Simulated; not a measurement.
Consider Ni.

```yaml
crystal:
  lattice:
    - [2.38285, 0.00000, 0.00000]
    - [0.00000, 2.38285, 0.00000]
    - [0.00000, 0.00000, 2.38285]
  atoms:
    - { symbol: Ni, position: [0.00000, 0.00000, 0.00000] }
```

Space group Pm-3m; set up as Ni, simple cubic; a generated structure, not necessarily the stable one; changed on purpose from its base cell (volume × 1.04); computed pressure about −5 GPa in this cell; computed without spin polarisation.

Method: DFT, RPBE, plane waves (420 eV) with PAW, scalar-relativistic.

What will maps of the valence pseudo-density and electron localisation function show?

Answer. Ni–Ni (2.38 Å): ρ is about 0.33 e/Å³ halfway; the ELF is about 0.25 at the midpoint; no shared electron pair shows on this line.

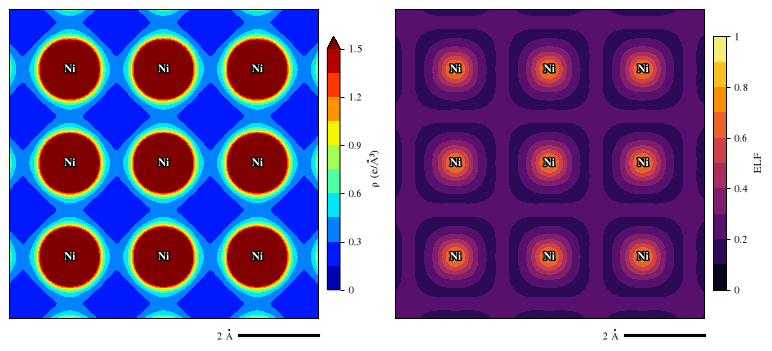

Computed valence pseudo-density and electron localisation function on the (100) plane of the conventional cell, in this order. 

Timing: the RPBE equation of state behind this needed 2.8 s of wall time on 2 threads (processor not recorded). The program was a development build.
